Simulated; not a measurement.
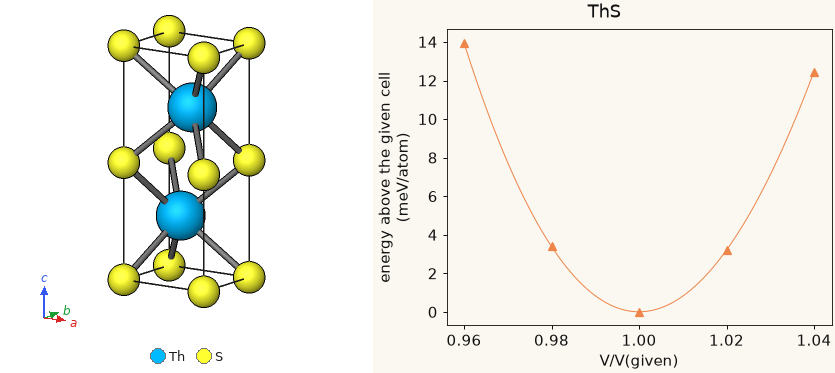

The picture above shows the energy above the given cell against V/V(given) for ThS, space group P6_3/mmc (No. 194) (cell built by us, not taken from a database). The conventional cell is drawn beside the plot.

Starting cell:
```
CELL_PARAMETERS angstrom
3.84472 0.00000 0.00000
-1.92236 3.32963 0.00000
0.00000 0.00000 7.14367
ATOMIC_POSITIONS crystal
Th 0.33333 0.66667 0.25000
Th 0.66667 0.33333 0.75000
S 0.00000 0.00000 0.00000
S 0.00000 0.00000 0.50000
```

How it was computed, with an electronic-structure code: plane-wave density functional theory, PAW datasets, Gaussian smearing 0.05 eV: equation of state, the given cell scaled in volume with shape and atoms relaxed at each volume (as far as symmetry leaves them free); third-order Birch-Murnaghan fit. Level: PBEsol, no spin polarisation.

```csv
setting,value
PAW set,soft_2
wave cutoff,420 eV
k mesh,10×10×4
symmetry use,detected
```

V(given) is 22.86 Å³/atom.

This calculation gives: equilibrium volume 22.86 Å³/atom and bulk modulus 115 GPa.

Now Th is replaced by Ra on all its sites, which gives RaS in the same structure. The second calculation uses wave cutoff 600.0 eV and k mesh 6×6×4. How do these quantities change?

The equilibrium volume rises from 22.86 to 33.98 Å³/atom (+49 %) and the bulk modulus falls from 115 to 41 GPa (−64 %).

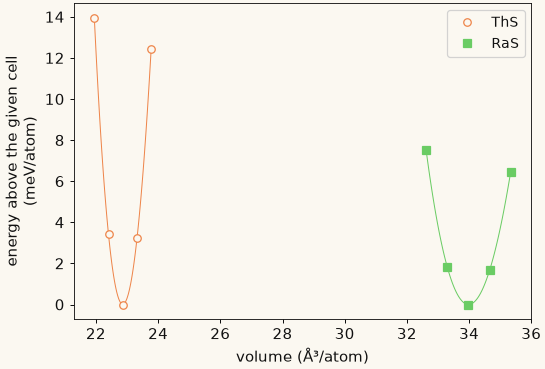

The two results together.

V0 and the bulk modulus come from third-order Birch–Murnaghan fits.

Wall-clock times with 4 atoms in the input, where recorded: PBEsol fixed-volume relaxation (8 runs), 5.8 to 17 s each; PBEsol single point (2 runs), 8 to 27 s each. They ran on 4 threads of Arm Neoverse V2 (where recorded). This isn't a like-for-like benchmark. Some hosts were shared, and the program was a development build.
